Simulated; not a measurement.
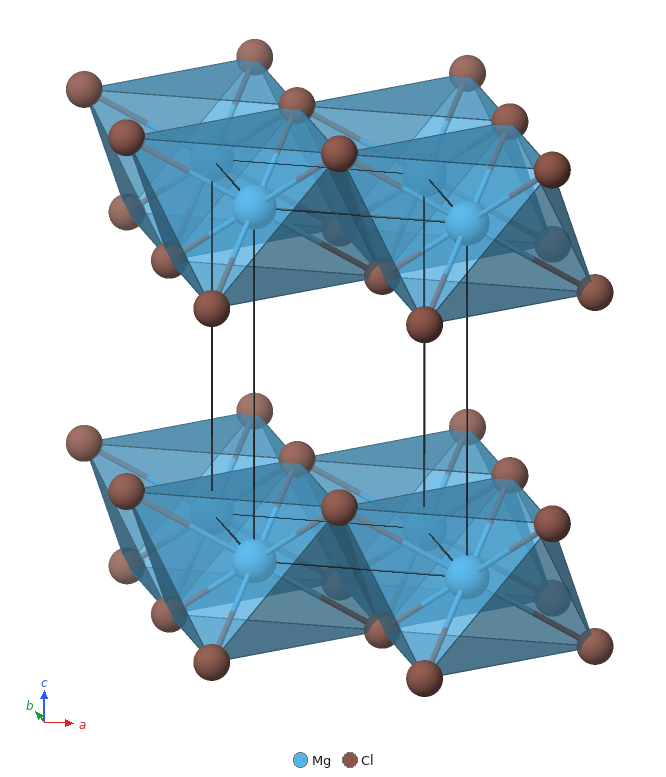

View slightly off an axis, drawn as a polyhedral model. The conventional unit cell is drawn as a box. Some neighbours outside the box are added.

MgCl₂, cadmium iodide (CdI₂, 1T) type, space group P-3m1 (No. 164), a = 3.832 Å, b = 3.832 Å, c = 6.167 Å, α = 90.00°, β = 90.00°, γ = 120.00°. Provenance: a structure type filled with these elements by a generator (whether the compound takes this form wasn't checked). The cell was then strained or its atoms displaced on purpose. A calculation with the program used it as input.

This one geometry was computed with an electronic-structure code (DFT, plane waves, PAW) at three levels of theory: HSE06, PBE and r2SCAN.

> How does the band gap change with the level of theory?

PBE: a gap of 5.00 eV, indirect; r2SCAN: a gap of 5.81 eV, indirect; HSE06: a gap of 6.37 eV, indirect.

> Collect the results in a table.

| level | cutoff (eV) | k-mesh of the run's cell | gap (eV) | pressure (GPa) |
| --- | --- | --- | --- | --- |
| HSE06 | 420 | 6×6×4 | 6.37 | -2.4 |
| PBE | 420 | 12×12×4 | 5.00 | -1.5 |
| r2SCAN | 500 | 12×12×4 | 5.81 | -2.6 |

Gaps are taken on the k-mesh or band path of each run.

Wall time of the runs with 3 atoms in the input: PBE single point, 6.4 s; r2SCAN single point, 13 s; HSE06 single point, 3.7 min. They ran on 4 threads (processor not recorded). The times give a sense of scale, and aren't a controlled comparison. The program was a development build.
